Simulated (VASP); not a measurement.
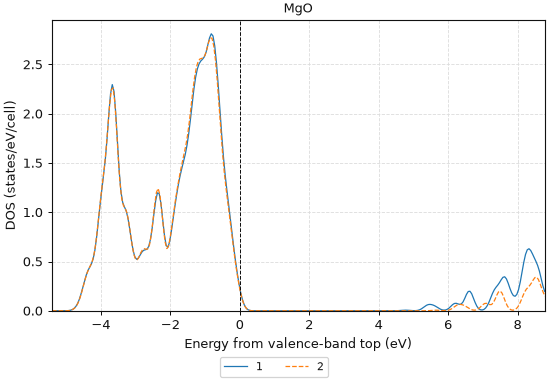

Total densities of states of MgO, space group Fm-3m, 2 atoms in the cell, rocksalt type, by two methods on the same cell. The curves are built from the levels of the k mesh with Gaussians 0.3 eV wide, which also blur the band edges. Each is counted from its own valence-band top.

**Which curve is which? The methods: PBE (VASP), r2SCAN (VASP).**

1 is PBE (VASP); 2 is r2SCAN (VASP). PBE (VASP) gives a gap of 4.78 eV and r2SCAN (VASP) gives a gap of 5.66 eV.

Settings. PBE (VASP): DFT, PBE, plane waves, PAW, 10×10×10 k mesh, 520 eV cutoff, Fermi-Dirac smearing of 0.02 eV (VASP 6.6.1). r2SCAN (VASP): DFT, r2SCAN, plane waves, PAW, 10×10×10 k mesh, 520 eV cutoff, Gaussian smearing of 0.01 eV (VASP 6.6.1).

Wall-clock times with 2 atoms in the input: PBE single point, 8.9 s; r2SCAN single point, 30 s. They ran on one MPI rank of Intel Xeon Platinum 8488C. This isn't a like-for-like benchmark. The hosts were shared with other jobs, which can slow a run.
